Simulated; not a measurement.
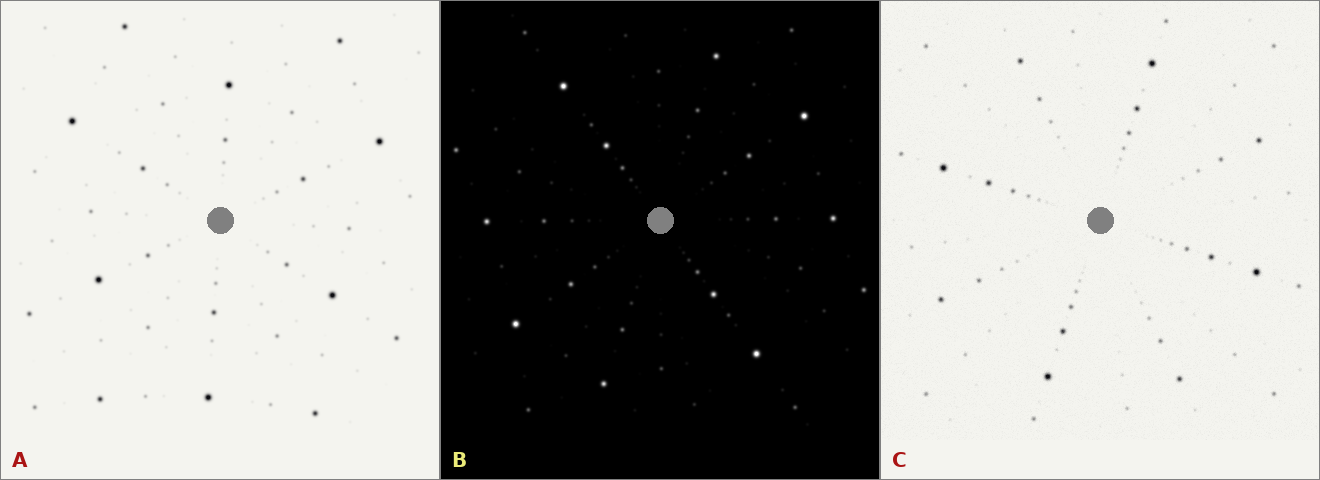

Simulated back-reflection Laue patterns (white X-rays, 0.45 to 2.2 Å, flat plate covering ±45° about the beam, kinematic intensities, seen from the source). Crystal: Cr, space group Pm-3m (No. 221), a = 2.339 Å. Structure: the end point of a relaxation with DFT, PBE, plane waves (420 eV) with PAW, scalar-relativistic; the starting structure was generated, so it need not be a known form of this composition.

```cif
data_structure
_symmetry_space_group_name_H-M 'Pm-3m'
_symmetry_Int_Tables_number 221
_cell_length_a 2.3387
_cell_length_b 2.3387
_cell_length_c 2.3387
_cell_angle_alpha 90.000
_cell_angle_beta 90.000
_cell_angle_gamma 90.000
_cell_volume 12.79
loop_
_atom_site_label
_atom_site_type_symbol
_atom_site_symmetry_multiplicity
_atom_site_Wyckoff_symbol
_atom_site_fract_x
_atom_site_fract_y
_atom_site_fract_z
_atom_site_occupancy
Cr1 Cr 1 a 0.00000 0.00000 0.00000 1
```

Q: The directions [001], [110], [111] point towards the source, in some order. Which is which?

A: A: [111], symmetry 3m (a threefold axis with three mirror lines). B: [110], symmetry 2mm (a twofold axis with two mirror lines). C: [001], symmetry 4mm (a fourfold axis with mirror lines). The Laue class is m-3m.

Run time: the PBE relaxation behind this took 6.5 s (wall time) on one thread of Intel Xeon Platinum 8259CL (Skylake/Cascade Lake). Command: `dft run input.yaml --threads 1 --pin off --max-ram 3584MiB --backend cpu --events-out ev --progress --plain --runs-dir out`. The host was shared, and the program was a development build.
